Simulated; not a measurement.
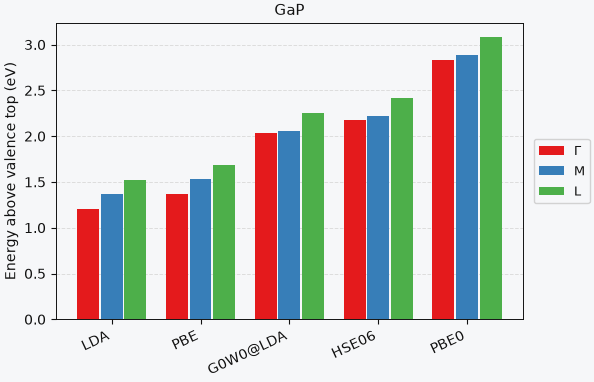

Lowest conduction level at each named k point, counted from the valence-band top at Γ, by several methods on one cell of wurtzite GaP, space group P6_3mc, 4 atoms in the cell, relaxed with r2SCAN; a = 3.842 Å, c = 6.337 Å (hexagonal axes). All runs are without spin-orbit coupling and carry no moments.

```
  method  program  Γ (eV)  M (eV)  L (eV)
     LDA  unnamed    1.20    1.37    1.52
     PBE  unnamed    1.37    1.53    1.69
G0W0@LDA  unnamed    2.03    2.06    2.25
   HSE06  unnamed    2.18    2.22    2.42
    PBE0  unnamed    2.83    2.89    3.08
```

Question: Estimate the G0W0@PBE values. It was run as: PBE, built-in PAW set, 6×6×2 k mesh, 420 eV cutoff, fixed occupations, G0W0 with empty bands 304, screening cutoff 140 eV and frequency treatment contour deformation.

Answer: It starts from PBE, whose row gives 1.37 eV at Γ. G0W0@PBE gives 2.09 eV at Γ, 2.11 eV at M and 2.32 eV at L, which is +0.72 eV from PBE at Γ.

Question: Does G0W0@PBE shift these levels rigidly from PBE?

Answer: The shifts are +0.72 eV at Γ, +0.58 eV at M and +0.63 eV at L, and at points that aren't plotted +0.77 eV (A), +0.48 eV (K) and +0.71 eV (H): over the named points that both runs hold, a spread of 0.29 eV on a mean of 0.65 eV, so one shift doesn't describe them.

Question: How do the methods rank at Γ?

Answer: From low to high: LDA 1.20, PBE 1.37, G0W0@LDA 2.03, G0W0@PBE 2.09, HSE06 2.18, PBE0 2.83 eV. Too close to rank are G0W0@LDA against G0W0@PBE and G0W0@PBE against HSE06 (different meshes).

Settings. LDA: built-in PAW set, 12×12×4 k mesh, 420 eV cutoff, fixed occupations. PBE: built-in PAW set, 12×12×4 k mesh, 420 eV cutoff, Fermi-Dirac smearing of 0.02 eV. G0W0@LDA: LDA, built-in PAW set, 6×6×2 k mesh, 420 eV cutoff, fixed occupations, G0W0 with empty bands 304, screening cutoff 140 eV and frequency treatment contour deformation. HSE06: built-in PAW set, 6×6×4 k mesh, 420 eV cutoff, fixed occupations. PBE0: built-in PAW set, 6×6×4 k mesh, 420 eV cutoff, fixed occupations.

These are six of the 10 methods that were run on this cell. The usual form of GaP is zincblende. LDA, G0W0@LDA, HSE06 and PBE0: the PAW data sets were made with another functional. LDA, GGA and most meta-GGA functionals understate gaps. G0W0@LDA and G0W0@PBE: the k mesh is coarse, so the values aren't converged. G0W0@LDA and G0W0@PBE: the filled d shell of Ga makes such GW gaps lie low. HSE06 and PBE0: the k mesh is thin for exact exchange. The GW values are at finite bands, cutoffs and mesh, short of the basis limit.

Timing: 6 timed runs behind this (inputs of 4 atoms) took 5 s to 2.6 min of wall time each (median 2.1 min), on 2 to 4 threads of Intel Xeon 6975P-C (Granite Rapids) or Intel Xeon at 2.7 GHz (where recorded). Of these: PBE single point, 5 s on 4 threads; LDA single point, 6.6 s on 2 threads; HSE06 single point, 2.1 min on 4 threads; PBE0 single point, 2.2 min on 2 threads. Launch command of the longest: `dft run input.yaml --threads 2 --pin off --max-ram 3686MiB --backend cpu --events-out ev --progress --plain --runs-dir out`. Each time covers all that its run computed. Some hosts were shared, so the times are rough. The program was a development build.
